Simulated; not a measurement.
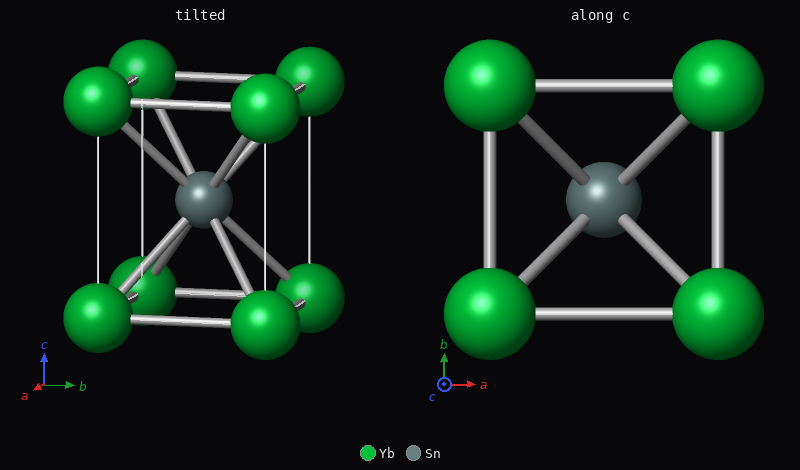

Ball-and-stick drawing of the structure, looking slightly off an axis and along the c axis. Atoms at the boundary of the conventional unit cell (the box) are drawn once for each face, edge or corner they touch.

YbSn, CuAu (L1₀) type, space group P4/mmm (No. 123), a = 3.490 Å, b = 3.490 Å, c = 4.427 Å, α = 90.00°, β = 90.00°, γ = 90.00°. It goes back to a structure type known for this compound. Earlier steps of the study may have refined or changed the cell and positions. A calculation with the program used it as input.

This one geometry was computed with an electronic-structure code (DFT, plane waves, PAW) at four levels of theory: PBEsol, r2SCAN, PBE with spin-orbit coupling and LDA.

### Which level gives the highest pressure at this volume, and what does that say about its equilibrium volume?

Highest: PBE with spin-orbit coupling (-0.3 GPa), which points to the largest equilibrium volume. Lowest, with the smallest volume: LDA (-4.9 GPa). Levels within 0.5 GPa of each other can't be told apart.

### How does the band gap change with the level of theory?

All levels give a metal.

### Collect the results in a table.

| level | cutoff (eV) | k-mesh of the run's cell | gap (eV) | pressure (GPa) |
| --- | --- | --- | --- | --- |
| PBEsol | 420 | 10×10×8 | metal | -2.9 |
| r2SCAN | 500 | 10×10×8 | metal | -1.2 |
| PBE with spin-orbit coupling | 420 | 10×10×8 | metal | -0.3 |
| LDA | 420 | 10×10×8 | metal | -4.9 |

Gaps are taken on the k-mesh, the band path or extra points of each run.

Wall time of the runs with 2 atoms in the input: PBEsol single point, 1.3 s; LDA single point, 1.5 s; r2SCAN single point, 4.3 s; PBE single point with spin-orbit coupling, 11 s. They ran on 2 threads of AMD EPYC 9R45 (Zen 5). Launch command: `dft run input.yaml --threads 2 --pin off --max-ram 2662MiB --backend cpu --events-out ev --progress --plain --runs-dir out`. The times give a sense of scale, and aren't a controlled comparison. The hosts were shared with other jobs. The program was a development build.
